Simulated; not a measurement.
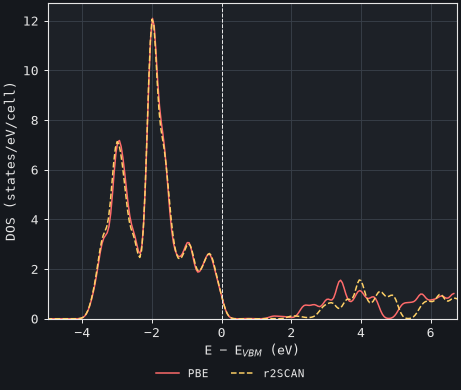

Total densities of states of AgBr, space group Fm-3m (No. 225), 2 atoms in the cell, rocksalt type, hydrostatic strain +5.8%, by two methods on the same cell. The curves are built from the levels of the k mesh with Gaussians 0.3 eV wide, which also blur the band edges. Each is counted from its own valence-band top.

### What changes from one method to the other?

PBE gives a gap of 0.78 eV and r2SCAN gives a gap of 1.35 eV.

Settings. PBE: DFT, PBE, plane waves, PAW, no spin polarisation, 8×8×8 k mesh, 420 eV cutoff. r2SCAN: DFT, r2SCAN, plane waves, PAW, no spin polarisation, 8×8×8 k mesh, 500 eV cutoff.

Wall times with 2 atoms in the input: PBE single point, 0.44 s; r2SCAN single point, 1.1 s. They ran on 4 threads (processor not recorded). Each time covers all that its run computed. The program was a development build.
